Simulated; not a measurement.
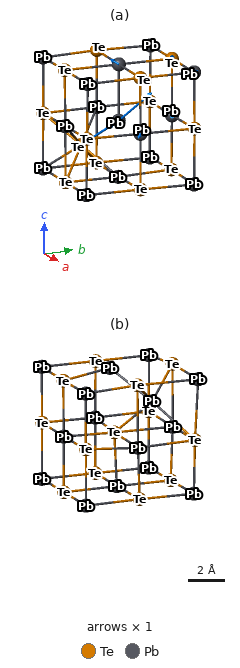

The structure of a defect cell of composition Te32Pb33 (cell charge +1) before (top) and after (bottom) a relaxation, at one scale. The blue arrows give the displacements, at their true length.

The picture is a ball-and-stick view of the atoms within 5.8 Å of the atom that moves most (axes of the cell of the calculation (origin shifted)), seen slightly off an axis.

Method: DFT, PBEsol, PAW, plane waves. Settings: plane-wave cutoff 420 eV; k-point mesh 1 × 1 × 1; mesh shifted by (0.25, 0.25, 0.25); collinear spin; atoms relaxed in a fixed cell; force threshold 0.03 eV/Å; at most 80 steps.

Q: What changed between the two?

A: The largest move is that of a Pb atom, 2.72 Å roughly along [1 1 1]. Largest moves by element: Pb 2.72 Å, Te 2.45 Å. The cell stays as it was. Near-neighbour distances that change, for instance: Pb–Te 2.816 → 5.358 Å, Pb–Te 5.318 → 3.535 Å, Pb–Te 5.283 → 3.535 Å, Te–Te 2.771 → 4.389 Å. New near contacts form: Pb–Te (4.54 → 2.99 Å), Pb–Te (4.55 → 3.24 Å), Pb–Te (4.57 → 2.99 Å). Near contacts open: Pb–Te (2.82 → 5.36 Å), Te–Te (2.77 → 4.39 Å), Te–Te (2.79 → 4.39 Å). Bond angles that change, for instance: Pb–Te–Pb 71.1° → 128.6°, Te–Pb–Pb 125.6° → 74.7°, Pb–Te–Pb 70.4° → 119.2°. The energy falls by 4.683 eV per cell of the calculation in 18 geometry steps. Largest force component: 1.7 eV/Å at the start, 0.022 eV/Å at the end.

Limits of the set-up: the cell is charged, on a uniform background, and energies carry no finite-size correction.

The PBEsol relaxation behind this (65 atoms in its input) took 68 s of wall time on one NVIDIA GB300 GPU, with 8 threads of Arm Neoverse V2. The command was `dft run in.yaml --threads 8 --pin off --max-ram 118750MiB --runs-dir r --events-out ev --progress --plain --backend cuda --devices 0,`. The host was shared with other jobs. The program was a development build.
